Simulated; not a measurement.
# Geometry relaxation of Al2O3 (part 3 of 3)

Al2O3 (10 atoms in the cell); DFT, PBEsol, plane waves, PAW, no spin polarisation; cutoff 420 eV, 8×8×4 k-mesh, Fermi–Dirac smearing of 0.05 eV. The structure was built on a prototype by a generator.

Geometry of the input (Å; fractional positions):
```
2.9197  -0.0142  -0.0136
-2.9442  5.0562  0.0180
-0.0330  0.0061  6.9677
Al 0.2946  0.3135  0.2087
Al 0.5755  0.1595  0.8050
O  0.0320  0.0187  -0.0200
O  0.3343  0.3327  0.7005
O  0.6631  0.1687  0.2816
Al 0.3295  0.8378  0.1907
Al 0.6391  0.6443  0.8008
O  0.0071  0.4985  -0.0019
O  0.3551  0.8419  0.7326
O  0.6126  0.6558  0.2938
```

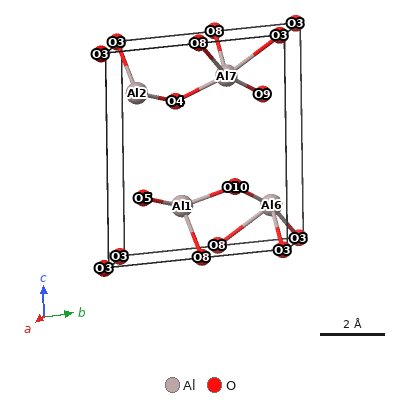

Fig. 1: The geometry at step 21 of the log (ball-and-stick view of the cell of the calculation, seen slightly off an axis; atoms are numbered from 1 in the order of the input).

### Trajectory as extended XYZ, continued
```
10
Lattice="2.8619 -0.0592 0.0466 -2.9637 5.0812 -0.0153 0.1113 0.0445 6.9713" Properties=species:S:1:pos:R:3:forces:R:3 step=12 energy=-5476.75462 pressure_GPa=-0.02
Al    0.1137    1.7060    1.4270    0.0186   0.0113   0.0195
Al    1.3044    0.7925    5.5695   -0.0195  -0.0161  -0.0142
O     0.0831   -0.0457    0.0166    0.0049   0.0009   0.0143
O    -0.0966    1.6810    4.9291    0.0098   0.0001   0.0038
O     1.5147    0.8177    2.0685   -0.0088  -0.0025  -0.0119
Al   -1.4779    4.2468    1.3191    0.0079   0.0066   0.0008
Al   -0.0675    3.3329    5.6633   -0.0094  -0.0038   0.0005
O    -1.6380    2.5592   -0.0375   -0.0054  -0.0017  -0.0045
O    -1.4715    4.2112    4.9304    0.0126   0.0092  -0.0053
O    -0.0740    3.3682    2.0520   -0.0108  -0.0040  -0.0031
10
Lattice="2.8553 -0.0724 0.0614 -2.9795 5.1200 -0.0167 0.1467 0.0633 6.9489" Properties=species:S:1:pos:R:3:forces:R:3 step=13 energy=-5476.75790 pressure_GPa=-0.10
Al    0.1334    1.7394    1.4568    0.0259   0.0388  -0.0415
Al    1.3070    0.7844    5.5319   -0.0414  -0.0561   0.0462
O     0.0993   -0.0575    0.0182    0.0173  -0.0109   0.0031
O    -0.0843    1.6962    4.9117    0.0071   0.0210  -0.0272
O     1.5240    0.8270    2.0777    0.0005  -0.0110   0.0161
Al   -1.4826    4.2956    1.3124    0.0045  -0.0143  -0.0400
Al   -0.0586    3.3479    5.6591    0.0005   0.0218   0.0398
O    -1.6619    2.5911   -0.0399   -0.0171   0.0102  -0.0027
O    -1.4515    4.2426    4.9070   -0.0040  -0.0222  -0.0046
O    -0.0896    3.4009    2.0642    0.0067   0.0227   0.0109
10
Lattice="2.8411 -0.0925 0.0773 -2.9996 5.1878 -0.0026 0.1851 0.1054 6.9378" Properties=species:S:1:pos:R:3:forces:R:3 step=14 energy=-5476.76699 pressure_GPa=0.07
Al    0.1772    1.8169    1.5134    0.0055   0.0351   0.0152
Al    1.2767    0.7629    5.4866   -0.0055  -0.0353  -0.0152
O     0.1294   -0.0882    0.0109    0.0081  -0.0066  -0.0086
O    -0.0979    1.7272    4.9167   -0.0039  -0.0068   0.0018
O     1.5518    0.8525    2.0832    0.0036   0.0069  -0.0020
Al   -1.4792    4.3886    1.3067   -0.0018  -0.0056  -0.0101
Al   -0.0665    3.3790    5.6906    0.0017   0.0054   0.0103
O    -1.7017    2.6550   -0.0262   -0.0081   0.0067   0.0088
O    -1.4426    4.2930    4.8993   -0.0017   0.0009  -0.0031
O    -0.1031    3.4746    2.0980    0.0020  -0.0007   0.0029
10
Lattice="2.8406 -0.0933 0.0764 -3.0003 5.1913 -0.0028 0.1829 0.1039 6.9437" Properties=species:S:1:pos:R:3:forces:R:3 step=15 energy=-5476.76701 pressure_GPa=0.01
Al    0.1807    1.8243    1.5153    0.0092   0.0293   0.0313
Al    1.2698    0.7546    5.4891   -0.0063  -0.0289  -0.0302
O     0.1316   -0.0896    0.0100    0.0013  -0.0063   0.0029
O    -0.1047    1.7204    4.9214    0.0011   0.0303   0.0266
O     1.5554    0.8587    2.0838   -0.0027  -0.0286  -0.0297
Al   -1.4767    4.3954    1.3058   -0.0009   0.0303  -0.0021
Al   -0.0731    3.3749    5.6964    0.0034  -0.0266   0.0010
O    -1.7033    2.6591   -0.0252   -0.0055   0.0048   0.0024
O    -1.4491    4.2881    4.9031    0.0035   0.0061  -0.0031
O    -0.1005    3.4823    2.0990   -0.0032  -0.0104   0.0010
10
Lattice="2.8358 -0.0960 0.0798 -3.0001 5.2069 0.0044 0.1912 0.1185 6.9491" Properties=species:S:1:pos:R:3:forces:R:3 step=16 energy=-5476.76779 pressure_GPa=0.06
Al    0.1889    1.8445    1.5355    0.0297   0.0752  -0.0328
Al    1.2658    0.7540    5.4810   -0.0303  -0.0761   0.0362
O     0.1397   -0.0886    0.0086   -0.0054  -0.0527   0.0125
O    -0.1058    1.7315    4.9290    0.0084  -0.0023  -0.0327
O     1.5605    0.8673    2.0884   -0.0103   0.0010   0.0288
Al   -1.4727    4.4252    1.3076   -0.0169  -0.0288  -0.0303
Al   -0.0733    3.3803    5.7138    0.0186   0.0324   0.0315
O    -1.7116    2.6663   -0.0204    0.0037   0.0498  -0.0067
O    -1.4443    4.3007    4.9140    0.0035   0.0299  -0.0125
O    -0.1017    3.5047    2.1076   -0.0009  -0.0284   0.0061
10
Lattice="2.8290 -0.1077 0.0880 -3.0133 5.2473 0.0020 0.2106 0.1268 6.9222" Properties=species:S:1:pos:R:3:forces:R:3 step=17 energy=-5476.77189 pressure_GPa=0.06
Al    0.2034    1.8889    1.5658    0.0161   0.0231  -0.0071
Al    1.2575    0.7268    5.4311   -0.0158  -0.0230   0.0070
O     0.1477   -0.1172   -0.0050    0.0110   0.0253   0.0058
O    -0.1061    1.7368    4.9158    0.0022   0.0056  -0.0067
O     1.5670    0.8789    2.0811   -0.0025  -0.0057   0.0069
Al   -1.4828    4.4697    1.2907   -0.0020  -0.0052   0.0214
Al   -0.0697    3.3934    5.7082    0.0026   0.0053  -0.0215
O    -1.7264    2.7140   -0.0082   -0.0115  -0.0255  -0.0057
O    -1.4332    4.3179    4.8784    0.0091  -0.0002  -0.0079
O    -0.1193    3.5451    2.1205   -0.0091   0.0003   0.0078
10
Lattice="2.8281 -0.1086 0.0885 -3.0139 5.2519 0.0031 0.2120 0.1292 6.9273" Properties=species:S:1:pos:R:3:forces:R:3 step=18 energy=-5476.77162 pressure_GPa=-0.07
Al    0.2075    1.8970    1.5704    0.0163  -0.0041  -0.0106
Al    1.2536    0.7223    5.4323   -0.0157   0.0041   0.0121
O     0.1513   -0.1149   -0.0029    0.0064   0.0008  -0.0045
O    -0.1093    1.7356    4.9187    0.0039  -0.0163  -0.0033
O     1.5703    0.8839    2.0846   -0.0052   0.0132   0.0019
Al   -1.4806    4.4803    1.2932   -0.0018   0.0021   0.0045
Al   -0.0724    3.3909    5.7130    0.0027  -0.0012  -0.0035
O    -1.7300    2.7147   -0.0097   -0.0073  -0.0026   0.0065
O    -1.4349    4.3178    4.8825    0.0084   0.0141   0.0023
O    -0.1181    3.5533    2.1238   -0.0076  -0.0100  -0.0053
10
Lattice="2.8276 -0.1094 0.0900 -3.0148 5.2531 0.0018 0.2155 0.1294 6.9251" Properties=species:S:1:pos:R:3:forces:R:3 step=19 energy=-5476.77196 pressure_GPa=-0.01
Al    0.2088    1.8960    1.5692    0.0004  -0.0032   0.0005
Al    1.2549    0.7235    5.4324   -0.0005   0.0034  -0.0004
O     0.1526   -0.1140   -0.0009    0.0013  -0.0013   0.0015
O    -0.1067    1.7356    4.9154    0.0000  -0.0013   0.0015
O     1.5704    0.8839    2.0863    0.0001   0.0014  -0.0017
Al   -1.4819    4.4816    1.2938   -0.0013   0.0020   0.0008
Al   -0.0693    3.3910    5.7097    0.0015  -0.0018  -0.0011
O    -1.7320    2.7138   -0.0125   -0.0014   0.0010  -0.0013
O    -1.4306    4.3209    4.8810   -0.0006  -0.0003  -0.0009
O    -0.1206    3.5517    2.1225    0.0005   0.0000   0.0010
10
Lattice="2.8276 -0.1094 0.0900 -3.0148 5.2531 0.0018 0.2155 0.1294 6.9251" Properties=species:S:1:pos:R:3:forces:R:3 step=20 energy=-5476.78127 pressure_GPa=0.11
Al    0.2088    1.8960    1.5692   -0.0007  -0.0043  -0.0007
Al    1.2549    0.7235    5.4324    0.0006   0.0046   0.0008
O     0.1526   -0.1140   -0.0009    0.0024  -0.0020   0.0020
O    -0.1067    1.7356    4.9154   -0.0012  -0.0017   0.0007
O     1.5704    0.8839    2.0863    0.0013   0.0018  -0.0009
Al   -1.4819    4.4816    1.2938   -0.0023   0.0022  -0.0004
Al   -0.0693    3.3910    5.7097    0.0024  -0.0019   0.0001
O    -1.7320    2.7138   -0.0125   -0.0025   0.0017  -0.0017
O    -1.4306    4.3209    4.8810   -0.0011  -0.0021  -0.0020
O    -0.1206    3.5517    2.1225    0.0010   0.0018   0.0021
10
Lattice="2.8217 -0.1208 0.1162 -3.0283 5.2852 0.0073 0.2783 0.1737 6.9176" Properties=species:S:1:pos:R:3:forces:R:3 step=21 energy=-5476.78499 pressure_GPa=0.05
Al    0.2138    1.9150    1.6013    0.0048   0.0004   0.0082
Al    1.3004    0.7539    5.4211   -0.0055  -0.0014  -0.0084
O     0.1628   -0.1193    0.0005    0.0076  -0.0042   0.0111
O    -0.0520    1.7850    4.9133    0.0108   0.0033   0.0054
O     1.5661    0.8838    2.1089   -0.0107  -0.0034  -0.0053
Al   -1.4934    4.5166    1.3041    0.0025   0.0053   0.0056
Al   -0.0208    3.4374    5.7256   -0.0026  -0.0056  -0.0067
O    -1.7491    2.7346   -0.0122   -0.0071   0.0052  -0.0102
O    -1.3713    4.3852    4.8831    0.0111   0.0030   0.0029
O    -0.1430    3.5688    2.1466   -0.0109  -0.0025  -0.0026
10
Lattice="2.8215 -0.1212 0.1159 -3.0287 5.2882 0.0048 0.2774 0.1698 6.9173" Properties=species:S:1:pos:R:3:forces:R:3 step=22 energy=-5476.78489 pressure_GPa=-0.01
Al    0.2135    1.9176    1.6009    0.0001   0.0016   0.0005
Al    1.2992    0.7483    5.4196   -0.0001  -0.0017  -0.0007
O     0.1650   -0.1195    0.0016    0.0005  -0.0007   0.0003
O    -0.0525    1.7804    4.9127   -0.0002  -0.0019  -0.0004
O     1.5653    0.8855    2.1077    0.0002   0.0020   0.0005
Al   -1.4948    4.5208    1.3016   -0.0001  -0.0008   0.0003
Al   -0.0211    3.4333    5.7237    0.0001   0.0006  -0.0002
O    -1.7512    2.7367   -0.0144   -0.0005   0.0010  -0.0003
O    -1.3705    4.3823    4.8812   -0.0001   0.0016   0.0005
O    -0.1454    3.5718    2.1441    0.0001  -0.0016  -0.0005
10
Lattice="2.8215 -0.1212 0.1159 -3.0287 5.2882 0.0048 0.2774 0.1698 6.9173" Properties=species:S:1:pos:R:3:forces:R:3 step=23 energy=-5476.78589 pressure_GPa=-0.00
Al    0.2135    1.9176    1.6009   -0.0002   0.0014   0.0003
Al    1.2992    0.7483    5.4196    0.0002  -0.0015  -0.0005
O     0.1650   -0.1195    0.0016    0.0008  -0.0007   0.0005
O    -0.0525    1.7804    4.9127   -0.0004  -0.0021  -0.0005
O     1.5653    0.8855    2.1077    0.0004   0.0021   0.0006
Al   -1.4948    4.5208    1.3016   -0.0004  -0.0008   0.0002
Al   -0.0211    3.4333    5.7237    0.0003   0.0006  -0.0002
O    -1.7512    2.7367   -0.0144   -0.0008   0.0010  -0.0005
O    -1.3705    4.3823    4.8812   -0.0002   0.0015   0.0004
O    -0.1454    3.5718    2.1441    0.0002  -0.0015  -0.0004
10
Lattice="2.8206 -0.1227 0.1217 -3.0303 5.2959 0.0089 0.2912 0.1835 6.9019" Properties=species:S:1:pos:R:3:forces:R:3 step=24 energy=-5476.78703 pressure_GPa=-0.08
Al    0.2140    1.9222    1.6081    0.0008  -0.0042  -0.0022
Al    1.3108    0.7598    5.4046   -0.0007   0.0041   0.0021
O     0.1674   -0.1191    0.0033    0.0012  -0.0017   0.0009
O    -0.0391    1.7952    4.8984   -0.0008   0.0020   0.0060
O     1.5640    0.8867    2.1143    0.0007  -0.0022  -0.0060
Al   -1.4963    4.5300    1.3080    0.0015   0.0039  -0.0055
Al   -0.0091    3.4478    5.7136   -0.0015  -0.0038   0.0055
O    -1.7544    2.7403   -0.0142   -0.0013   0.0016  -0.0008
O    -1.3565    4.4021    4.8707    0.0031  -0.0039   0.0023
O    -0.1489    3.5757    2.1510   -0.0031   0.0040  -0.0024
10
Lattice="2.8192 -0.1234 0.1242 -3.0301 5.2958 0.0080 0.2975 0.1859 6.9072" Properties=species:S:1:pos:R:3:forces:R:3 step=25 energy=-5476.78700 pressure_GPa=0.13
Al    0.2135    1.9228    1.6096   -0.0011   0.0031   0.0043
Al    1.3163    0.7608    5.4105    0.0014  -0.0032  -0.0042
O     0.1685   -0.1190    0.0037   -0.0016  -0.0018  -0.0061
O    -0.0325    1.7976    4.9052   -0.0024  -0.0125  -0.0128
O     1.5623    0.8860    2.1149    0.0020   0.0117   0.0126
Al   -1.4970    4.5313    1.3069   -0.0048  -0.0097   0.0016
Al   -0.0033    3.4481    5.7212    0.0048   0.0096  -0.0014
O    -1.7554    2.7401   -0.0150    0.0015   0.0015   0.0068
O    -1.3485    4.4030    4.8767   -0.0011   0.0134  -0.0048
O    -0.1518    3.5763    2.1514    0.0013  -0.0122   0.0040
10
Lattice="2.8198 -0.1234 0.1239 -3.0307 5.2960 0.0073 0.2966 0.1844 6.9095" Properties=species:S:1:pos:R:3:forces:R:3 step=26 energy=-5476.78676 pressure_GPa=0.00
Al    0.2135    1.9222    1.6095   -0.0001  -0.0003   0.0005
Al    1.3157    0.7600    5.4121    0.0002   0.0002  -0.0006
O     0.1679   -0.1198    0.0029   -0.0001  -0.0001   0.0005
O    -0.0334    1.7965    4.9065   -0.0008   0.0002  -0.0002
O     1.5626    0.8858    2.1151    0.0007  -0.0002   0.0001
Al   -1.4978    4.5299    1.3064   -0.0005  -0.0002  -0.0001
Al   -0.0037    3.4483    5.7226    0.0006   0.0004  -0.0002
O    -1.7551    2.7410   -0.0146    0.0000   0.0000  -0.0003
O    -1.3496    4.4027    4.8775   -0.0001  -0.0003   0.0008
O    -0.1518    3.5755    2.1514    0.0001   0.0002  -0.0006
10
Lattice="2.8198 -0.1234 0.1239 -3.0307 5.2960 0.0073 0.2966 0.1844 6.9095" Properties=species:S:1:pos:R:3:forces:R:3 step=27 energy=-5476.78632 pressure_GPa=-0.01
Al    0.2135    1.9222    1.6095   -0.0001  -0.0004   0.0004
Al    1.3157    0.7600    5.4121    0.0002   0.0003  -0.0006
O     0.1679   -0.1198    0.0029    0.0001   0.0000   0.0006
O    -0.0334    1.7965    4.9065   -0.0008   0.0002  -0.0002
O     1.5626    0.8858    2.1151    0.0007  -0.0001   0.0001
Al   -1.4978    4.5299    1.3064   -0.0006  -0.0003   0.0000
Al   -0.0037    3.4483    5.7226    0.0007   0.0005  -0.0002
O    -1.7551    2.7410   -0.0146   -0.0002   0.0000  -0.0003
O    -1.3496    4.4027    4.8775   -0.0001  -0.0004   0.0009
O    -0.1518    3.5755    2.1514    0.0001   0.0003  -0.0007
10
Lattice="2.8195 -0.1240 0.1260 -3.0315 5.2980 0.0082 0.3017 0.1887 6.9058" Properties=species:S:1:pos:R:3:forces:R:3 step=28 energy=-5476.78662 pressure_GPa=-0.00
Al    0.2137    1.9231    1.6120   -0.0003   0.0002   0.0008
Al    1.3200    0.7637    5.4085    0.0003  -0.0001  -0.0008
O     0.1687   -0.1198    0.0033    0.0000  -0.0001   0.0001
O    -0.0285    1.8013    4.9032    0.0002   0.0001   0.0001
O     1.5621    0.8855    2.1172   -0.0002  -0.0002  -0.0001
Al   -1.4987    4.5321    1.3077   -0.0001  -0.0002   0.0008
Al    0.0009    3.4527    5.7209    0.0001   0.0001  -0.0007
O    -1.7563    2.7420   -0.0147    0.0000   0.0001  -0.0001
O    -1.3442    4.4086    4.8753    0.0002   0.0004   0.0000
O    -0.1536    3.5762    2.1533   -0.0002  -0.0004  -0.0001
10
Lattice="2.8195 -0.1240 0.1260 -3.0315 5.2980 0.0082 0.3017 0.1887 6.9058" Properties=species:S:1:pos:R:3:forces:R:3 step=29 energy=-5476.78635 pressure_GPa=-0.01
Al    0.2137    1.9231    1.6120   -0.0003   0.0002   0.0008
Al    1.3200    0.7637    5.4085    0.0003  -0.0001  -0.0008
O     0.1687   -0.1198    0.0033    0.0000  -0.0001   0.0001
O    -0.0285    1.8013    4.9032    0.0002   0.0001   0.0001
O     1.5621    0.8855    2.1172   -0.0002  -0.0002  -0.0001
Al   -1.4987    4.5321    1.3077   -0.0002  -0.0002   0.0008
Al    0.0009    3.4527    5.7209    0.0001   0.0001  -0.0007
O    -1.7563    2.7420   -0.0147    0.0000   0.0001  -0.0001
O    -1.3442    4.4086    4.8753    0.0002   0.0004   0.0000
O    -0.1536    3.5762    2.1533   -0.0002  -0.0003  -0.0001
```

Run time: the PBEsol relaxation behind this (10 atoms in its input) took 5.1 min on 2 threads of Intel Xeon 6975P-C (Granite Rapids), with a peak memory of 0.66 GiB. Launch command: `dft run input.yaml --threads 2 --pin off --max-ram 2211MiB --backend cpu --events-out ev --progress --plain --runs-dir out`. The host was shared, so the time is rough. The program was a development build.
